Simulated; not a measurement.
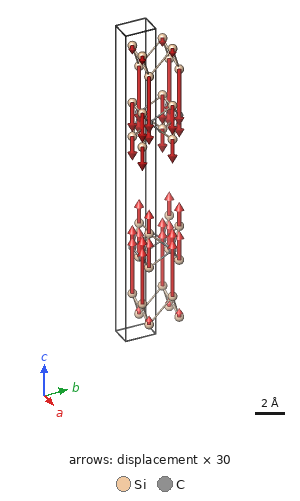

A relaxation of solid Si₄C (a generated structure, set up in P-3m1). The starting structure is drawn; red arrows show the displacements (the part carried along by the change of the cell is left out), 30 times their true length.

A ball-and-stick model of the cell of the calculation, repeated 2 × 2 × 1 with one cell outlined, seen slightly off an axis.

These are results of an electronic-structure code, DFT PBE, scalar-relativistic, plane waves, PAW, not measurements. Settings: plane-wave cutoff 420 eV; k-point mesh 12 × 12 × 2; occupations gaussian; smearing width 0.1 eV; no spin polarisation; cell and atoms relaxed; force threshold 0.01 eV/Å; at most 80 steps.

**Atoms of which element are displaced furthest, and by how much?**

Silicon: up to 0.14 Å, against 0.05 Å for carbon.

**What happened in the run?**

The largest moves relative to the cell, 0.14 Å, are those of Si atoms. Largest moves by element: Si 0.14 Å, C 0.05 Å. The volume changes by −0.9 %, with a = b 2.891 → 2.871 Å (−0.7 %), c 21.868 → 21.970 Å (+0.5 %). Near-neighbour distances that change, for instance: Si–Si 2.532 → 2.619 Å, C–Si 2.017 → 2.001 Å. Among the angles between lasting bonds that change: Si–Si–Si 69.6° → 66.5°. The space group stays P-3m1 (No. 164). Over 6 accepted moves (8 points after the start) the energy falls by 8.3 meV per atom. The largest force component goes from 0.48 to 0.0029 eV/Å. The pressure goes from 0.03 to −0.01 GPa. The line search rejected the trial step at point 2 of the run, counted from 0. The SCF was repeated once at an unchanged geometry on a basis and grid sized afresh for the cell, which shifted the energy by 0.1 meV per atom at most.

Time and hardware: the PBE cell relaxation behind this (10 atoms in its input) took 90 s of wall time on one thread of Intel Xeon Platinum 8488C (Sapphire Rapids), with a peak memory of 0.54 GiB. Launch command: `dft run input.yaml --threads 1 --pin off --max-ram 2560MiB --backend cpu --events-out ev --progress --plain --runs-dir out`. The host was shared, so the time is rough. The program was a development build.
